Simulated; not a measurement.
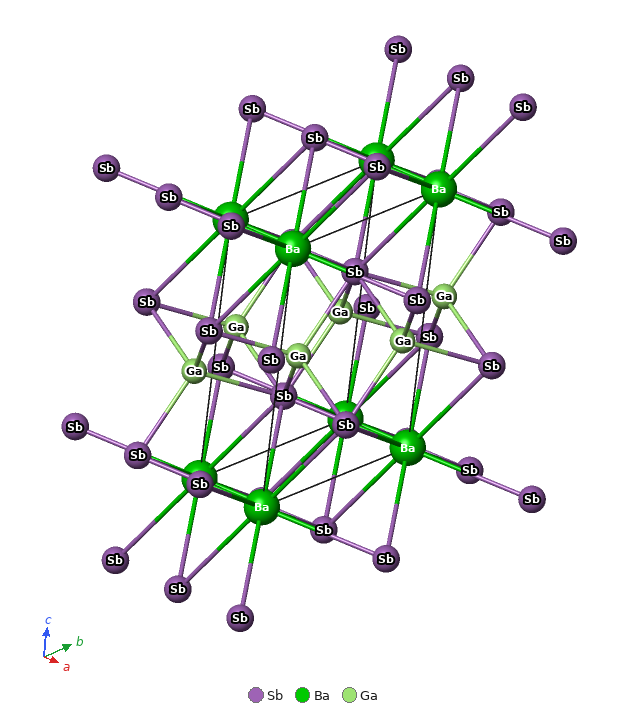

The figure gives a ball-and-stick picture of the atoms, viewed slightly off an axis. One simulation cell is outlined, and atoms on its boundary appear in each equivalent place. The first bonded neighbours in the surrounding cells are also shown.

```xyz
5
Lattice="0.0000 4.5783 0.0000 4.5783 0.0000 0.0000 2.2892 2.2892 -7.3587" Properties=species:S:1:pos:R:3 pbc="T T T"
Sb    2.2892    2.2892   -2.0256
Sb    4.5783    4.5783   -5.3331
Ba    0.0000    0.0000    0.0000
Ga    2.2892    4.5783   -3.6794
Ga    4.5783    2.2892   -3.6794
```

Theory: DFT, PAW plane waves, PBE. Numerical settings: wavefunction cutoff 420 eV, k-point mesh 6×6×6, Methfessel-Paxton smearing of 0.033 eV, no spin polarisation.

What are the atomic charges by Bader's partition?

Answer. Ba +1.25 e; Ga +0.16 e; Sb -0.79 e.

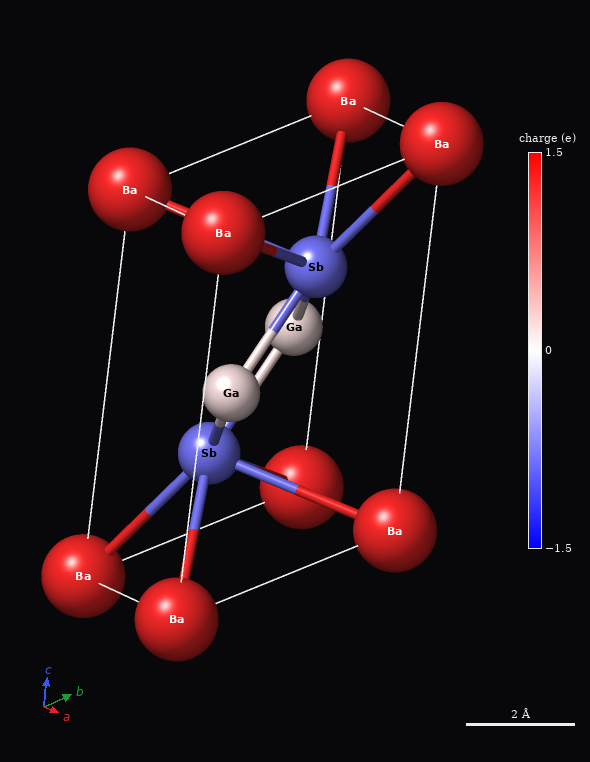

The atoms coloured by those charges.

The picture shows a generated cell, made by putting these elements into a known structure type (the compound may or may not exist in this form); the geometry isn't optimised. An electronic-structure calculation with the program was run on it.

The run behind this (5 atoms in its input) needed 63 s of wall time on one thread (processor not recorded). The program was a development build.
